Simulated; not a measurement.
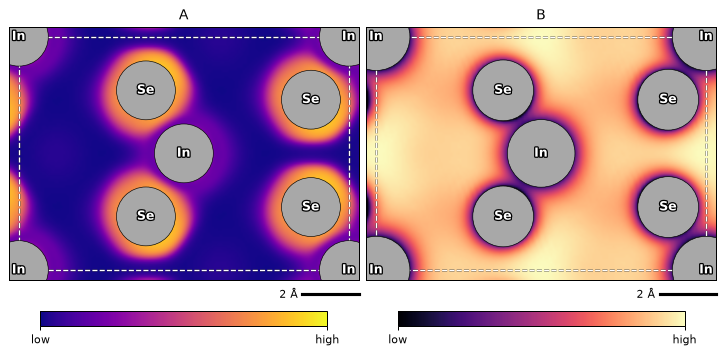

In2HgSe4: 2 fields on the (110) plane of the conventional cell, with unlabelled colour scales. Grey discs cover the atomic cores.

Space group I-4; built by placing these elements on a known structure type; not relaxed (largest force 0.5 eV/Å); computed pressure about 3 GPa in this cell.

The calculation used DFT, PAW plane waves, PBE.

Q: The panels show electron localisation function and electrostatic potential energy of an electron in some order. Assign them.

A: Panel A: electron localisation function. Panel B: electrostatic potential energy of an electron (low next to the atoms, rising into the space between them). From the grid: In–Se (2.61 Å): the ELF is about 0.50 at the midpoint.

Time and hardware: the run behind this (7 atoms in its input) took 2.7 min (wall time) on one thread (processor not recorded). The program was a development build.
